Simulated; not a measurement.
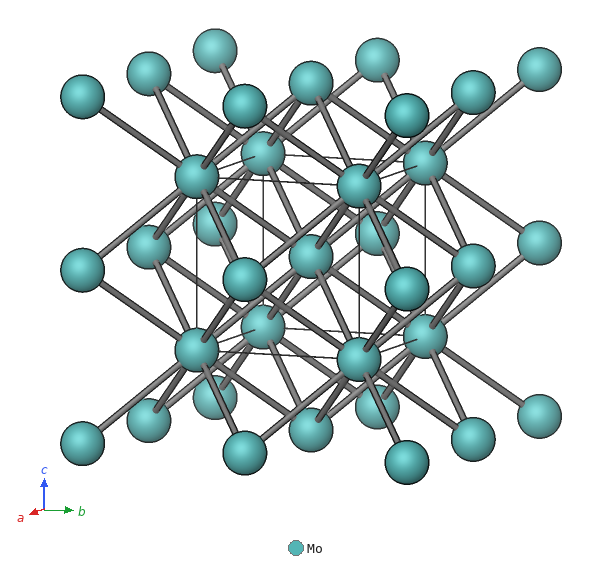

Drawn in the ball-and-stick manner and seen slightly off an axis. Thin lines show the conventional unit cell, with boundary atoms drawn in all their periodic places. Neighbours across the faces are drawn wherever a bond reaches them.

Mo, body-centred cubic (W type), space group Im-3m (No. 229), a = 3.161 Å, b = 3.161 Å, c = 3.161 Å, α = 90.00°, β = 90.00°, γ = 90.00°. The structure comes from a structure based on an entry of the Crystallography Open Database. Earlier steps of the study, as a rule a relaxation of our own, may have changed the cell and positions, so they can lie some per cent off the listed ones. It was run through an electronic-structure code as a DFT input.

This one geometry was computed with an electronic-structure code (DFT, plane waves, PAW) at three levels of theory: r2SCAN, PBE and PBEsol.

Which level gives the highest pressure at this volume, and what does that say about its equilibrium volume?

Highest: PBE (0.0 GPa), which points to the largest equilibrium volume. Lowest, with the smallest volume: PBEsol (-7.8 GPa). Levels within 0.5 GPa of each other can't be told apart.

How does the band gap change with the level of theory?

All levels give a metal.

Collect the results in a table.

| level | cutoff (eV) | k-mesh of the run's cell | gap (eV) | pressure (GPa) |
| --- | --- | --- | --- | --- |
| r2SCAN | 500 | 24×24×24 | metal | -2.5 |
| PBE | 420 | 24×24×24 | metal | 0.0 |
| PBEsol | 420 | 24×24×24 | metal | -7.8 |

Gaps are taken on the k-mesh, the band path or extra points of each run.

Wall times: PBEsol single point, 35 s; PBE single point, 38 s; r2SCAN single point, 55 s. They ran on one thread of Intel Xeon at 2.5 GHz (Skylake/Cascade Lake). Launch command: `dft run input.yaml --threads 1 --pin off --max-ram 2560MiB --backend cpu --events-out ev --progress --plain --runs-dir out`. The times give a sense of scale, and aren't a controlled comparison. The hosts were shared, and the program was a development build.
